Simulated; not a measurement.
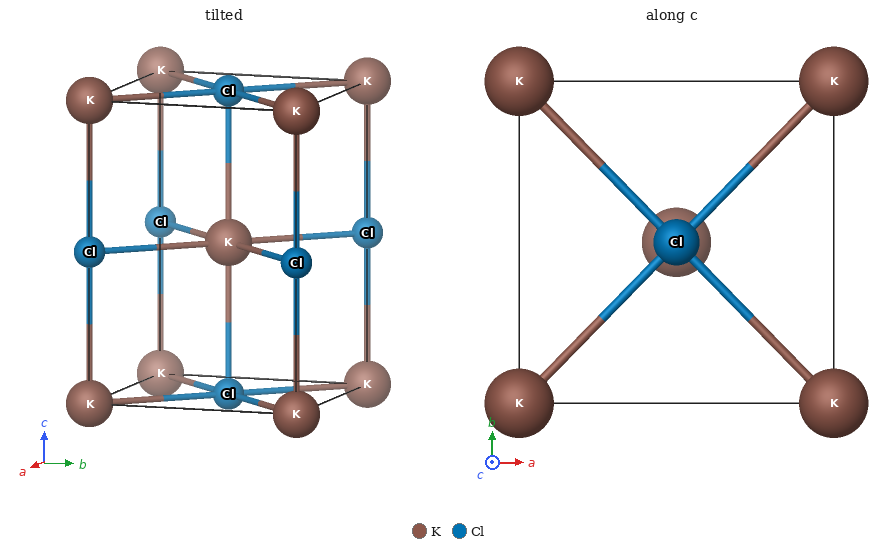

Crystal structure, ball-and-stick style, seen slightly off an axis and along the c axis. One conventional unit cell is framed, with atoms on its boundary repeated.

KCl, space group Immm (No. 71), a = 4.395 Å, b = 4.500 Å, c = 6.290 Å, α = 90.00°, β = 90.00°, γ = 90.00°. The starting point was a structure type filled with these elements by a generator (whether the compound takes this form wasn't checked). The cell was then strained or its atoms displaced on purpose. It went into a calculation with the program.

This one geometry was computed with an electronic-structure code (DFT, plane waves, PAW) at three levels of theory: PBE, HSE06 and r2SCAN. It was relaxed with r2SCAN and then strained.

### How does the band gap change with the level of theory?

PBE: a gap of 5.17 eV, direct; r2SCAN: a gap of 5.81 eV, direct; HSE06: a gap of 6.48 eV, direct.

### Collect the results in a table.

| level | cutoff (eV) | k-mesh of the run's cell | gap (eV) | pressure (GPa) |
| --- | --- | --- | --- | --- |
| PBE | 420 | 8×8×8 | 5.17 | 0.8 |
| HSE06 | 420 | 6×6×6 | 6.48 | 0.5 |
| r2SCAN | 500 | 8×8×8 | 5.81 | 0.0 |

Gaps are taken on the k-mesh, the band path or extra points of each run.

Wall-clock times with 2 atoms in the input: PBE single point, 0.77 s; r2SCAN single point, 1.8 s; HSE06 single point, 23 s. They ran on 4 threads (processor not recorded). The times give a sense of scale, and aren't a controlled comparison. The program was a development build.
